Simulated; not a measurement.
## CdTe: single-point calculation

System: CdTe (2 atoms in the cell).
Method: DFT, PBE, plane waves, PAW, no spin polarisation.

The structure was built on a prototype by a generator; it need not be a known phase. Some settings of this run were made unusual or wrong on purpose. Figures and captions count atoms from 1; the log counts them from 0 in places.

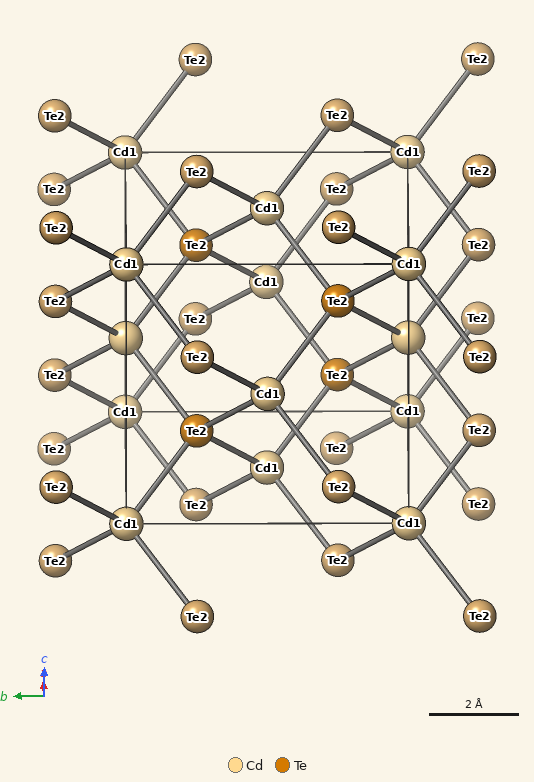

*The structure (ball-and-stick view of the cell 4 times as large as that of the calculation, set on its symmetry axes, seen at an oblique angle; neighbours outside the cell are drawn fainter; atoms are numbered from 1 in the order of the input). An atom can appear more than once, as a periodic image.*

Input:
```yaml
crystal:
  lattice:
    - [0.0, 3.2049986979, 3.2049986979]
    - [3.2049986979, 0.0, 3.2049986979]
    - [3.2049986979, 3.2049986979, 0.0]
  atoms:
    - { symbol: Cd, position: [0.0, 0.0, 0.0] }
    - { symbol: Te, position: [0.25, 0.25, 0.25] }
basis:
  ecutwfc: 420
  ecutrho_ratio: 4
kpoints:
  mp_grid: { grid: [6, 6, 6] }
hamiltonian:
  xc: pbe
scf:
  occupations: { method: gaussian, width: 0.05 }
  mixing: { algorithm: anderson, beta: 0.001, ndim: 1 }
  max_iter: 80
output:
  forces: true
  stress: true
```

Machine: 4 threads of Arm Neoverse V1, 24 GiB of memory available, shared host.

Run as:
```bash
dft run input.yaml --threads 4 --pin off --max-ram 8192MiB --backend cpu --events-out ev --progress --plain --runs-dir out
```

What the program printed:
```
Engine: dft, aarch64-unknown-linux-gnu
Pseudopotentials: kind: paw
Pseudopotential: Cd, paw, valence charge 20, recommended cutoff 420 eV (normal), Cd.paw
Pseudopotential: Te, paw, valence charge 16, recommended cutoff 420 eV (normal), Te.paw
Functional definition: PBE
  parameter kappa = 0.804
  parameter beta = 0.06672455060314922
  exchange = pbe_x(kappa = kappa, mu = beta*pi^2/3)
  correlation = pbe_c(beta = beta)
Crystal: 2 atoms, lattice volume = 65.844 Å³
Basis set: ecut = 420 eV, 1243 PW (Γ), exchange–correlation on 64×64×64 points (8 copies of the dense FFT grid, shifted against one another)
Bands: 22, of which v1, the nominal top of the filled ones, is band 18 counted from 1 (17 counted from 0)
Symmetry: 24 space group operations
Space group: F-43m (ITA 216), of the structure as read, at distance tolerance 4.0e-5 Å
k-points: 16 of 216 (time reversal used)
Non-local potential: Cd, projectors of the file, l = 0: 3, l = 1: 2, l = 2: 2, l = 3: 1
Non-local potential: Te, projectors of the file, l = 0: 2, l = 1: 2, l = 2: 2, l = 3: 2
PAW form: soft (Blöchl's): semilocal exchange-correlation on the pseudo side does not see the compensation charge
PAW one-centre angular grid: Cd, 590 points (default); XC on 64 Gauss nodes
PAW one-centre angular grid: Te, 590 points (default); XC on 64 Gauss nodes
Initial density: superposition of atomic densities (neutral atoms: chi_scale 0, normalization atom), corrected by the library's trained network
Initial wavefunctions: pseudopotential atomic-orbital guess
Functional: x = pbe(κ = 0.804, μ = 0.2195149727645171), c = pbe(β = 0.06672455060314922)
SCF iter   1: F=—  HF=-15235.253568 eV  |F-HF|=—  |Δ(HF+E_count)|=         —  Δρ=1.29e-3  dr2=2.63e-3  ethr=1.77e-3  ⟨swp⟩=6.1  Hψ=1673  notcnv=0
preconditioner: auto → Resta (q_TF=auto, 2.467 Å⁻¹)  ε∞=3.8  [insulator: Δε(μ)=0.855 eV  Ē_g=11.556 eV  σ=0.050 eV  W_gap=1.00  n_scr=14 (ndim 1)  ℏωp=19.4 eV  f_vac=0.179  D(μ)=0.00/eV (n_scr^D=0)  ε∞_Penn≈3.8]
SCF iter   2: F=—  HF=-15235.253606 eV  |F-HF|=—  |Δ(HF+E_count)|=   3.79e-5  Δρ=1.28e-3  dr2=2.69e-3  ethr=7.30e-6  ⟨swp⟩=2.0  Hψ=591  notcnv=0
SCF iter   3: F=—  HF=-15235.253612 eV  |F-HF|=—  |Δ(HF+E_count)|=   5.74e-6  Δρ=1.28e-3  dr2=2.68e-3  ethr=7.30e-6  ⟨swp⟩=1.0  Hψ=352  notcnv=0
SCF iter   4: F=—  HF=-15235.253608 eV  |F-HF|=—  |Δ(HF+E_count)|=   4.10e-6  Δρ=1.28e-3  dr2=2.67e-3  ethr=7.30e-6  ⟨swp⟩=1.0  Hψ=352  notcnv=0
SCF iter   5: F=—  HF=-15235.253601 eV  |F-HF|=—  |Δ(HF+E_count)|=   6.72e-6  Δρ=1.27e-3  dr2=2.67e-3  ethr=7.30e-6  ⟨swp⟩=1.0  Hψ=352  notcnv=0
SCF iter   6: F=—  HF=-15235.253596 eV  |F-HF|=—  |Δ(HF+E_count)|=   5.06e-6  Δρ=1.27e-3  dr2=2.66e-3  ethr=7.30e-6  ⟨swp⟩=1.0  Hψ=352  notcnv=0
SCF iter   7: F=—  HF=-15235.253593 eV  |F-HF|=—  |Δ(HF+E_count)|=   3.49e-6  Δρ=1.27e-3  dr2=2.66e-3  ethr=7.30e-6  ⟨swp⟩=1.0  Hψ=352  notcnv=0
SCF iter   8: F=—  HF=-15235.253586 eV  |F-HF|=—  |Δ(HF+E_count)|=   7.05e-6  Δρ=1.27e-3  dr2=2.65e-3  ethr=7.30e-6  ⟨swp⟩=1.0  Hψ=352  notcnv=0
SCF iter   9: F=—  HF=-15235.253578 eV  |F-HF|=—  |Δ(HF+E_count)|=   7.55e-6  Δρ=1.27e-3  dr2=2.65e-3  ethr=7.30e-6  ⟨swp⟩=1.0  Hψ=352  notcnv=0
SCF iter  10: F=—  HF=-15235.253573 eV  |F-HF|=—  |Δ(HF+E_count)|=   5.22e-6  Δρ=1.27e-3  dr2=2.64e-3  ethr=7.30e-6  ⟨swp⟩=1.0  Hψ=352  notcnv=0
SCF iter  11: F=—  HF=-15235.253565 eV  |F-HF|=—  |Δ(HF+E_count)|=   8.26e-6  Δρ=1.27e-3  dr2=2.63e-3  ethr=7.30e-6  ⟨swp⟩=1.0  Hψ=352  notcnv=0
SCF iter  12: F=—  HF=-15235.253559 eV  |F-HF|=—  |Δ(HF+E_count)|=   5.77e-6  Δρ=1.26e-3  dr2=2.63e-3  ethr=7.30e-6  ⟨swp⟩=1.0  Hψ=352  notcnv=0
SCF iter  13: F=—  HF=-15235.253553 eV  |F-HF|=—  |Δ(HF+E_count)|=   6.24e-6  Δρ=1.26e-3  dr2=2.62e-3  ethr=7.30e-6  ⟨swp⟩=1.0  Hψ=352  notcnv=0
SCF iter  14: F=—  HF=-15235.253548 eV  |F-HF|=—  |Δ(HF+E_count)|=   4.84e-6  Δρ=1.26e-3  dr2=2.62e-3  ethr=7.29e-6  ⟨swp⟩=1.0  Hψ=352  notcnv=0
SCF iter  15: F=—  HF=-15235.253546 eV  |F-HF|=—  |Δ(HF+E_count)|=   1.84e-6  Δρ=1.26e-3  dr2=2.61e-3  ethr=7.27e-6  ⟨swp⟩=1.0  Hψ=352  notcnv=0
SCF iter  16: F=—  HF=-15235.253542 eV  |F-HF|=—  |Δ(HF+E_count)|=   3.60e-6  Δρ=1.26e-3  dr2=2.61e-3  ethr=7.26e-6  ⟨swp⟩=1.0  Hψ=352  notcnv=0
SCF iter  17: F=—  HF=-15235.253541 eV  |F-HF|=—  |Δ(HF+E_count)|=   1.03e-6  Δρ=1.26e-3  dr2=2.60e-3  ethr=7.24e-6  ⟨swp⟩=1.0  Hψ=352  notcnv=0
SCF iter  18: F=—  HF=-15235.253533 eV  |F-HF|=—  |Δ(HF+E_count)|=   8.17e-6  Δρ=1.26e-3  dr2=2.60e-3  ethr=7.23e-6  ⟨swp⟩=1.0  Hψ=352  notcnv=0
SCF iter  19: F=—  HF=-15235.253530 eV  |F-HF|=—  |Δ(HF+E_count)|=   2.85e-6  Δρ=1.26e-3  dr2=2.59e-3  ethr=7.21e-6  ⟨swp⟩=1.0  Hψ=352  notcnv=0
SCF iter  20: F=—  HF=-15235.253528 eV  |F-HF|=—  |Δ(HF+E_count)|=   2.57e-6  Δρ=1.25e-3  dr2=2.59e-3  ethr=7.20e-6  ⟨swp⟩=1.0  Hψ=352  notcnv=0
SCF iter  21: F=—  HF=-15235.253525 eV  |F-HF|=—  |Δ(HF+E_count)|=   3.19e-6  Δρ=1.25e-3  dr2=2.58e-3  ethr=7.18e-6  ⟨swp⟩=1.0  Hψ=352  notcnv=0
SCF iter  22: F=—  HF=-15235.253517 eV  |F-HF|=—  |Δ(HF+E_count)|=   7.42e-6  Δρ=1.25e-3  dr2=2.57e-3  ethr=7.17e-6  ⟨swp⟩=1.0  Hψ=352  notcnv=0
SCF iter  23: F=—  HF=-15235.253511 eV  |F-HF|=—  |Δ(HF+E_count)|=   5.96e-6  Δρ=1.25e-3  dr2=2.57e-3  ethr=7.15e-6  ⟨swp⟩=1.0  Hψ=352  notcnv=0
SCF iter  24: F=—  HF=-15235.253504 eV  |F-HF|=—  |Δ(HF+E_count)|=   6.83e-6  Δρ=1.25e-3  dr2=2.56e-3  ethr=7.14e-6  ⟨swp⟩=1.0  Hψ=352  notcnv=0
SCF iter  25: F=—  HF=-15235.253498 eV  |F-HF|=—  |Δ(HF+E_count)|=   6.13e-6  Δρ=1.25e-3  dr2=2.56e-3  ethr=7.12e-6  ⟨swp⟩=1.0  Hψ=352  notcnv=0
SCF iter  26: F=—  HF=-15235.253499 eV  |F-HF|=—  |Δ(HF+E_count)|=   4.03e-7  Δρ=1.25e-3  dr2=2.55e-3  ethr=7.11e-6  ⟨swp⟩=1.0  Hψ=352  notcnv=0
SCF iter  27: F=—  HF=-15235.253490 eV  |F-HF|=—  |Δ(HF+E_count)|=   8.40e-6  Δρ=1.24e-3  dr2=2.55e-3  ethr=7.09e-6  ⟨swp⟩=1.0  Hψ=352  notcnv=0
SCF iter  28: F=—  HF=-15235.253487 eV  |F-HF|=—  |Δ(HF+E_count)|=   3.32e-6  Δρ=1.24e-3  dr2=2.54e-3  ethr=7.08e-6  ⟨swp⟩=1.0  Hψ=352  notcnv=0
SCF iter  29: F=—  HF=-15235.253483 eV  |F-HF|=—  |Δ(HF+E_count)|=   4.12e-6  Δρ=1.24e-3  dr2=2.54e-3  ethr=7.06e-6  ⟨swp⟩=1.0  Hψ=352  notcnv=0
SCF iter  30: F=—  HF=-15235.253474 eV  |F-HF|=—  |Δ(HF+E_count)|=   8.64e-6  Δρ=1.24e-3  dr2=2.53e-3  ethr=7.05e-6  ⟨swp⟩=1.0  Hψ=352  notcnv=0
SCF iter  31: F=—  HF=-15235.253471 eV  |F-HF|=—  |Δ(HF+E_count)|=   3.37e-6  Δρ=1.24e-3  dr2=2.53e-3  ethr=7.03e-6  ⟨swp⟩=1.0  Hψ=352  notcnv=0
SCF iter  32: F=—  HF=-15235.253566 eV  |F-HF|=—  |Δ(HF+E_count)|=   9.52e-5  Δρ=1.24e-3  dr2=2.52e-3  ethr=2.78e-6  ⟨swp⟩=1.0  Hψ=768  notcnv=0
Mixer restart at iter 32: flushing history
iteration 32: the SCF's residuals had fallen too slowly under its mixing. It goes on by minimising its free energy, and can end on another state than longer mixing would; under `scf.algorithm: density_mixing` no SCF does so, but by `scf.convergence.dm_fallback`
SCF iter  33: F=—  HF=-15235.253236 eV  |F-HF|=—  |Δ(HF+E_count)|=   3.30e-4  Δρ=5.46e-4  dr2=3.59e-4  ethr=2.78e-6  ⟨swp⟩=3.0  Hψ=2733  notcnv=0
SCF iter  34: F=—  HF=-15235.253094 eV  |F-HF|=—  |Δ(HF+E_count)|=   1.42e-4  Δρ=6.89e-5  dr2=3.71e-6  ethr=9.96e-7  ⟨swp⟩=3.0  Hψ=1549  notcnv=0
SCF iter  35: F=-15235.253092 eV  HF=-15235.253092 eV  |F-HF|=1.98e-9  |Δ(HF+E_count)|=   1.25e-6  Δρ=2.13e-6  dr2=4.86e-9  ethr=2.78e-10  ⟨swp⟩=5.0  Hψ=1601  notcnv=0
SCF iter  36: F=-15235.253092 eV  HF=-15235.253092 eV  |F-HF|=1.98e-9  |Δ(HF+E_count)|=  1.27e-11  Δρ=2.14e-6  dr2=4.86e-9  ethr=1.35e-11  ⟨swp⟩=2.2  Hψ=1339  notcnv=0
SCF 1 converged in 36 iterations: F = -15235.253092 eV  dr2 = 4.86e-9
  greatest PAW one-centre occupation: 1.000 electrons in one spin orbital (limit 2), on the Cd atom at site 0 (counted from 0), in its partial waves of l = 0
```

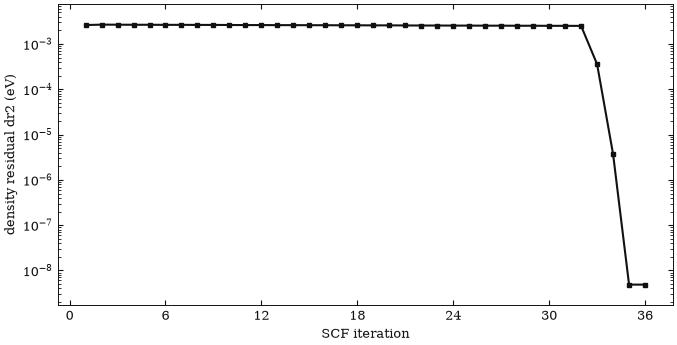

*Convergence of the self-consistent field: density residual dr2 against the SCF iteration.*

The residual lingers near 2.5 × 10⁻³ from about step 1 to 32 before it falls again.

```
SCF converged after 36 iterations
Free energy (F): -15235.253092 eV
Harris-Foulkes:  -15235.253092 eV  (|F-HF|=1.98e-9)
Internal energy: -15235.253092 eV  (E = F + TS)
E sigma→0 (E₀):  -15235.253092 eV
Fermi energy:    8.379027 eV
--- Per-component energies (eV) ---
  E_band       = -775.930474
  E_kinetic    = 686.494437
  E_local      = -5346.942746  (includes V_loc(G=0)·N_el)
  E_nonlocal   = -276.784820
  E_hartree    = 2704.083954
  E_xc         = -301.590015
  E_vxc        = -326.552621  (∫ρ·V_xc dr)
  E_paw        = -8745.766789  (= ΣΔE_a)
  E_vpaw       = -920.307451  (= ΣTr[D̂ρ^β])
  E_aug_tail   = -0.000205  (compensation charges beyond the density's cutoff)
  E_ewald      = -3954.746908
  E_smearing   = -0.000000  (= −TS)
  E_closure    = -0.000000  (closes the sum)
  Σ components = -15235.253092   (vs F -15235.253092, Δ=0.00e0)
--- Forces (eV/Å), atoms counted from 1 ---
  atom   1  Cd     0.00000000    -0.00000000     0.00000000
  atom   2  Te    -0.00000000     0.00000000    -0.00000000
  max |Σ_I F_I| component: 1.57e-16 eV/Å
--- Stress (GPa, compression-positive) ---
        4.258745      -0.000000      -0.000000
       -0.000000       4.258745       0.000000
       -0.000000       0.000000       4.258745
  P = ⅓ Tr σ = 4.2587 GPa (42.587 kbar)
--- Band table (eV; the first three rows and the last of 16) ---
  k-point 0: bands = ["-94.2610", "-55.3242", "-55.3242", "-55.3242", "-28.1506", "-28.1506", "-28.1506", "-28.1413", "-28.1413", "-3.4261", "-0.4580", "-0.4580", "-0.4580", "-0.1718", "-0.1718", "7.9416", "7.9416", "7.9416", "8.8133", "12.5353", "12.5353", "12.5353"]
  k-point 1: bands = ["-94.2610", "-55.3242", "-55.3242", "-55.3242", "-28.1507", "-28.1505", "-28.1505", "-28.1412", "-28.1412", "-3.3184", "-0.4375", "-0.4375", "-0.3715", "-0.1732", "-0.1732", "6.1645", "7.6980", "7.6980", "9.8808", "12.6892", "12.8887", "12.8887"]
  k-point 2: bands = ["-94.2610", "-55.3242", "-55.3242", "-55.3242", "-28.1507", "-28.1504", "-28.1504", "-28.1412", "-28.1412", "-3.1029", "-0.4021", "-0.4021", "-0.1689", "-0.1689", "-0.0717", "4.2320", "7.2931", "7.2931", "9.9141", "13.1775", "13.1775", "14.2889"]
  k-point 15: bands = ["-94.2610", "-55.3243", "-55.3242", "-55.3242", "-28.1510", "-28.1503", "-28.1499", "-28.1413", "-28.1409", "-2.8686", "-0.3157", "-0.3106", "-0.2245", "-0.1586", "0.4283", "3.5673", "5.6038", "5.6889", "11.7064", "11.7149", "14.7007", "14.9854"]
```

What the run reported:

| quantity | value |
| --- | --- |
| outcome | converged |
| space group (tolerance 0.01 Å) | F-43m (216) |
| electrons treated | 36 |
| free energy | −15235.2531 eV |
| Fermi energy | 8.379 eV |
| gap on the k-point mesh | 0.87 eV |
| pressure | 4.26 GPa |
| largest force (length of the vector) | under 0.001 eV/Å |
| wall time | 3.4 s (CPU time 12 s) |
| peak memory | 0.37 GiB |

This input holds a deliberate fault: mixing far too weak (`scf.mixing`). It hardly changed the energy here: the run converged to that of the sound run within 1 meV per atom.
